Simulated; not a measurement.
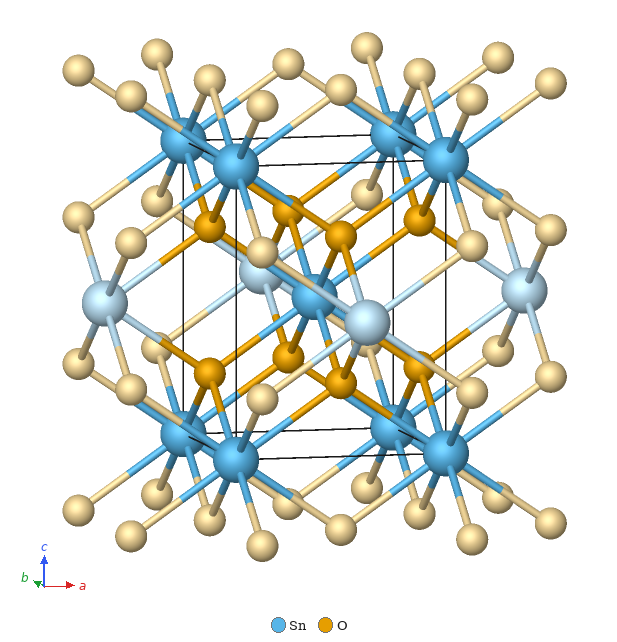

A ball-and-stick rendering, viewed slightly off an axis. The conventional unit cell is outlined; an atom on or near a face, edge or corner is repeated at each equivalent position. Outside the box, the atoms bonded to those within are drawn, in fainter colours.

SnO$_{2}$, space group I4/mmm (No. 139), a = 3.583 Å, b = 3.583 Å, c = 4.896 Å, α = 90.00°, β = 90.00°, γ = 90.00°. The structure comes from a structure type filled with these elements by a generator (whether the compound takes this form wasn't checked). The cell was then strained or its atoms displaced on purpose. A calculation with the program used it as input.

This one geometry was computed with an electronic-structure code (DFT, plane waves, PAW) at three levels of theory: PBE, r2SCAN and HSE06. It was relaxed with r2SCAN and then strained.

Which level gives the highest pressure at this volume, and what does that say about its equilibrium volume?

Highest: PBE (18.0 GPa), which points to the largest equilibrium volume. Lowest, with the smallest volume: HSE06 (5.8 GPa). Levels within 0.5 GPa of each other can't be told apart.

How does the band gap change with the level of theory?

PBE: a gap of 0.44 eV, indirect; r2SCAN: a gap of 1.00 eV, indirect; HSE06: a gap of 1.91 eV, indirect.

Collect the results in a table.

| level | cutoff (eV) | k-mesh of the run's cell | gap (eV) | pressure (GPa) |
| --- | --- | --- | --- | --- |
| PBE | 420 | 8×8×8 | 0.44 | 18.0 |
| r2SCAN | 500 | 8×8×8 | 1.00 | 8.6 |
| HSE06 | 420 | 6×6×6 | 1.91 | 5.8 |

Gaps are taken on the k-mesh, the band path or extra points of each run.

Wall-clock times with 3 atoms in the input: PBE single point, 0.75 s; r2SCAN single point, 1.7 s; HSE06 single point, 23 s. They ran on 4 threads (processor not recorded). This isn't a like-for-like benchmark. The program was a development build.
